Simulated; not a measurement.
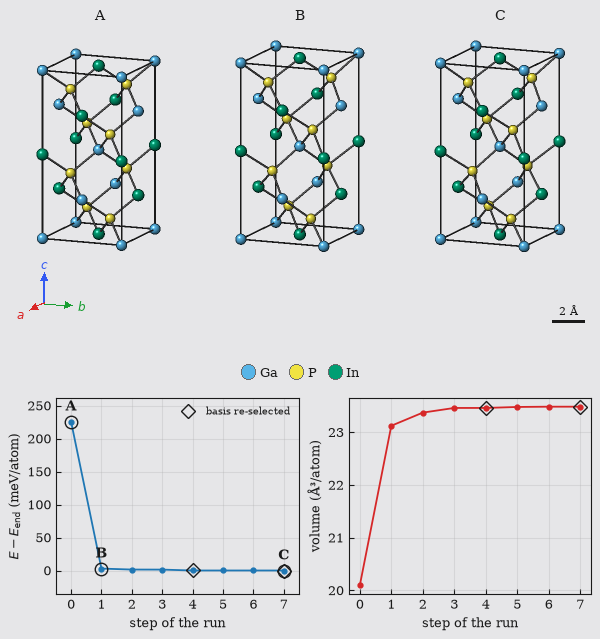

Frames of a relaxation of crystalline InGaP2 (a generated structure, set up in I-42d), marked on the history of the run. A ball-and-stick model of the conventional cell (2 times the calculation's cell), seen slightly off an axis. Lengths and directions refer to the drawn axes.

Level of theory: DFT, PBE, plane waves, PAW. (plane-wave cutoff 420 eV; k-point mesh 6 × 6 × 6; occupations fermi dirac; smearing width 0.02 eV; no spin polarisation; cell and atoms relaxed; force threshold 0.005 eV/Å)

**What happens along the run?**

The largest moves relative to the cell, 0.15 Å, are those of P atoms. Ga and In stay in place. The volume changes by +16.9 %, with a = b 5.437 → 5.743 Å (+5.6 %), c 10.875 → 11.394 Å (+4.8 %). Among the contacts that change: In–P 2.354 → 2.571 Å, Ga–P 2.354 → 2.396 Å. Among the angles between lasting bonds that change: In–P–In 109.5° → 103.7°, Ga–P–Ga 109.5° → 115.2°, P–In–P 109.5° → 112.7°. The space group stays I-42d (No. 122). The energy falls by 226 meV per atom in 5 accepted moves (7 points after the start). Largest force component: 2.3 eV/Å at the start, 0.00015 eV/Å at the end. Pressure: 16.78 GPa at the start and 0.00 GPa at the end. The SCF was repeated twice at an unchanged geometry on a basis and grid sized afresh for the cell, which shifted the energy by 1.4 meV per atom at most. Energy changes below include the shifts from bases selected anew. From step 0 to 1: P atoms move most (0.14 Å), volume +15.1 %, energy −223 meV per atom. From step 1 to 7: volume +1.6 %, energy −2.9 meV per atom.

| step | E − E(0), meV/atom | largest force component, eV/Å | pressure, GPa | volume, Å³/atom | note |
| --- | --- | --- | --- | --- | --- |
| 0 | 0.00 | 2.3189 | 16.78 | 20.094 |  |
| 1 | -222.92 | 0.1126 | 1.08 | 23.123 |  |
| 2 | -224.37 | 0.0274 | 0.29 | 23.373 |  |
| 3 | -224.46 | 0.0003 | 0.02 | 23.461 |  |
| 4 | -225.81 | 0.0001 | 0.07 | 23.461 | same geometry, new basis |
| 5 | -225.81 | 0.0137 | 0.02 | 23.480 |  |
| 6 | -225.81 | 0.0001 | 0.00 | 23.485 |  |
| 7 | -225.82 | 0.0001 | 0.00 | 23.485 | same geometry, new basis |

Time and hardware: the PBE relaxation behind this (8 atoms in its input) took 40 s of wall time on 4 threads of Arm Neoverse V1, with a peak memory of 0.63 GiB. Launch command: `dft run input.yaml --threads 4 --pin off --max-ram 6451MiB --backend cpu --events-out ev --progress --plain --runs-dir out`. The host was shared, and the program was a development build.
